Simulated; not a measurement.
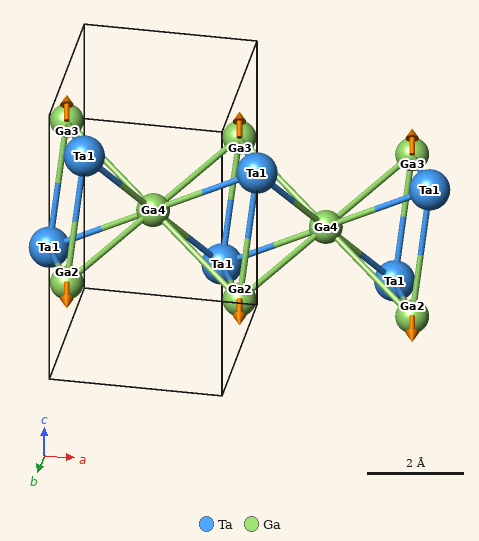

A relaxation of solid TaGa3 (a generated structure, set up in Pmmm). The starting structure is drawn; orange arrows show the displacements (the part carried along by the change of the cell is left out), 5 times their true length.

The picture is a ball-and-stick view of the cell of the calculation, repeated 2 × 1 × 1 with one cell outlined, seen from a free direction.

Level of theory: DFT PBE, scalar-relativistic, plane waves, PAW.

Input file:
```yaml
crystal:
  lattice:
    - [3.6850231472, 0.0, 0.0]
    - [0.0, 3.8526148111, 0.0]
    - [0.0, 0.0, 6.401308563]
  atoms:
    - { symbol: Ta, position: [0.0, 0.0, 0.5] }
    - { symbol: Ga, position: [0.0, 0.5, 0.1928986682] }
    - { symbol: Ga, position: [0.0, 0.5, 0.8071013318] }
    - { symbol: Ga, position: [0.5, 0.5, 0.5] }
basis:
  ecutwfc: 420
kpoints:
  mp_grid: { grid: [12, 12, 8] }
hamiltonian:
  xc: pbe
scf:
  occupations: { method: gaussian, width: 0.1 }
output:
  forces: true
  stress: true
  eigenvalues: true
relax:
  adjacent_minimum: "off"
  f_tol: 0.01
  max_steps: 80
  cell: { stress_tol: 0.05 }
```

Run as
```bash
dft run input.yaml --threads 4 --pin off --max-ram 8192MiB --backend cpu --events-out ev --progress --plain --runs-dir out
```

> Atoms of which element are displaced furthest, and by how much?

Gallium: up to 0.13 Å, against 0.00 Å for tantalum.

> What happened in the run?

The energy falls by 299 meV per atom in 13 accepted moves (16 points after the start). Largest force component: 0.066 eV/Å at the start, 0.00053 eV/Å at the end. Pressure: −0.07 GPa at the start and −0.01 GPa at the end. The line search rejected the trial step at point 9 of the run, counted from 0. At 2 points the geometry stayed and the basis and grid were re-selected for the new cell (energy shift of 26.9 meV per atom at most each time). The largest moves relative to the cell, 0.13 Å, are those of Ga2 and Ga3. Ga2 goes along −c. Ta stays in place. The volume changes by +4.1 %, with a 3.685 → 4.739 Å (+28.6 %), b 3.853 → 2.802 Å (−27.3 %), c 6.401 → 7.128 Å (+11.3 %). Some distances before and after: Ta1–Ta1 3.853 → 2.802 Å, Ga2–Ga4 2.694 → 3.312 Å, Ta1–Ga4 2.666 → 2.753 Å, Ta1–Ga2 2.752 → 2.705 Å. Among the angles between lasting bonds that change: Ta1–Ga4–Ta1 92.5° → 61.2°, Ta1–Ga4–Ta1 87.5° → 118.8°, Ta1–Ga3–Ta1 88.8° → 62.4°. The space group stays Pmmm (No. 47).

Run time: the PBE cell relaxation behind this (4 atoms in its input) took 3.4 min of wall time on 4 threads of Arm Neoverse V2, with a peak memory of 0.81 GiB. The host was shared, so the time is rough. The program was a development build.
